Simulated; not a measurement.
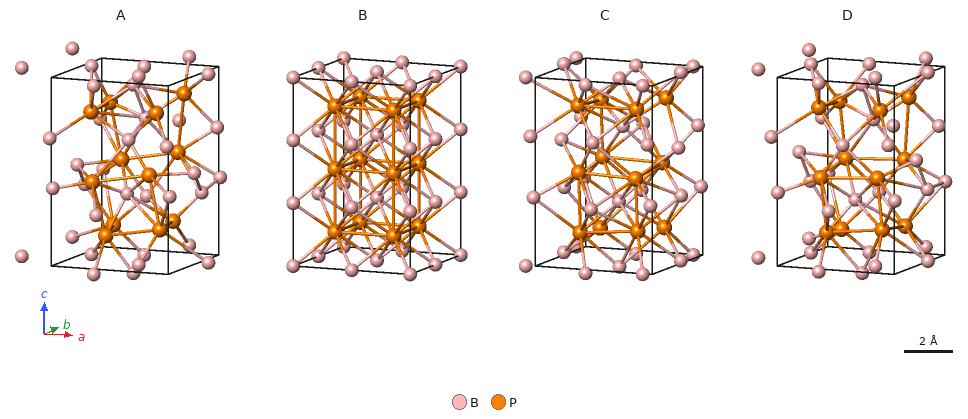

First-principles dynamics of a 24-atom cell of BP (built on the CsCl type), 60 fs long. 4 frames in shuffled order; frame B is the first. The picture is a ball-and-stick view of the simulation cell, seen slightly off an axis. Atoms are followed out of the cell. Bonds to atoms that aren't drawn are left out.

Method: DFT, PBEsol, plane waves, PAW. Set-up: plane-wave cutoff 420 eV; k-point mesh 2 × 2 × 2; Fermi-Dirac smearing 0.069 eV; constant energy (NVE); velocities drawn for 800 K; time step 2 fs.

Q: Put the frames in order of time.

A: B, C, D, A, at 0 fs, 26 fs, 44 fs, 60 fs; the root-mean-square distance from the start grows as 0.00, 0.30, 0.57, 0.82 Å. Root-mean-square distances from the starting positions over the second half, with the common drift of all atoms taken out: B 0.78 Å, P 0.36 Å. The potential energy sinks well below that of the force-free first frame, so the starting arrangement isn't stable at these settings: the atoms shift into a lower-energy one. With so coarse a k-point mesh for this cell that can be an artefact of the sampling. Bond changes: 4 B–B bonds form between 32 fs and 58 fs.

Limits of the set-up: the k-point mesh may be coarse for a cell with partly filled bands.

Cost: 97 s on 4 threads of Intel(R) Xeon(R) Processor @ 2.50GHz (Skylake/Cascade Lake), with other jobs on the host, peak memory 0.84 GiB.
